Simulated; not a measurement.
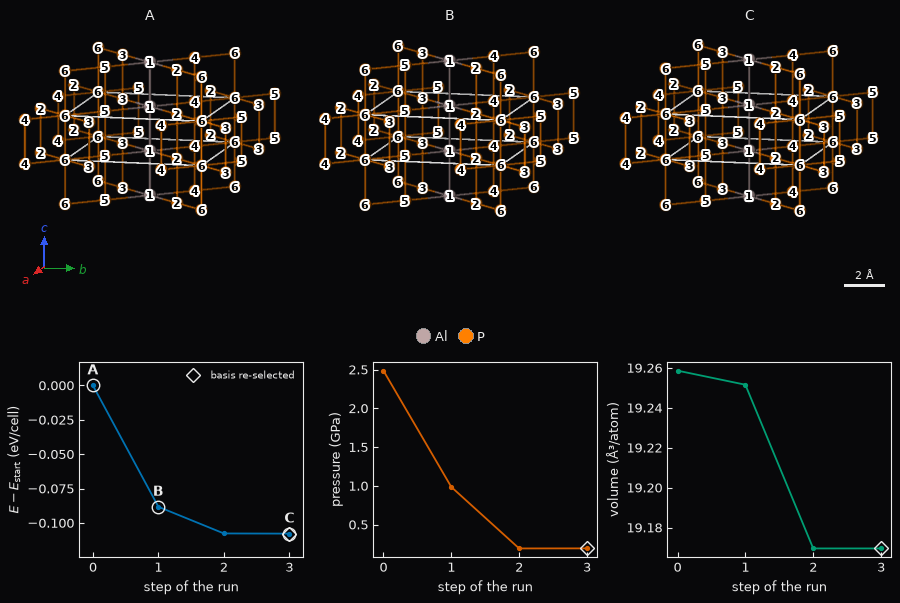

Frames of a relaxation of crystalline AlP$_{5}$ (a generated structure, set up in P4/mmm) (coarse preliminary run), marked on the history of the run. The picture is a ball-and-stick view of the cell of the calculation, seen slightly off an axis.

These are results of DFT PBE, scalar-relativistic, plane waves, PAW, not measurements. Settings: plane-wave cutoff 420 eV; k-point mesh 4 × 4 × 8; occupations gaussian; smearing width 0.1 eV; no spin polarisation; cell and atoms relaxed; force threshold 0.04 eV/Å; at most 70 steps.

**Describe the path.**

Over 2 accepted moves (3 points after the start) the energy falls by 0.108 eV per cell of the calculation. Largest force component: 0.05 eV/Å at the start, 0.018 eV/Å at the end. Pressure: 2.49 GPa at the start and 0.19 GPa at the end. The SCF was repeated once at an unchanged geometry on a basis and grid sized afresh for the cell, which shifted the energy by 0.1 meV per cell of the calculation at most. The largest moves relative to the cell, 0.031 Å, are those of P2, P3, P4 and P5. P2 goes along [−1 −1 0]. Al stays in place. Cell: a = b 7.116 → 7.009 Å (−1.5 %), c 2.282 → 2.342 Å (+2.6 %). Volume −0.5 %. Some distances before and after: Al1–P2 2.658 → 2.587 Å, P2–P2 2.282 → 2.342 Å, Al1–Al1 2.282 → 2.342 Å, P2–P6 2.373 → 2.368 Å. The space group stays P4/mmm (No. 123). Cost: 61 s on 1 thread of Intel(R) Xeon(R) Processor @ 2.50GHz (Skylake/Cascade Lake) (shared host), peak memory 0.4 GiB. Energy changes below include the shifts from bases selected anew. From step 0 to 1: P atoms move most (0.02 Å), energy −88.2 meV per cell of the calculation. From step 1 to 3: P atoms move most (0.02 Å), volume −0.4 %, energy −19.5 meV per cell of the calculation.
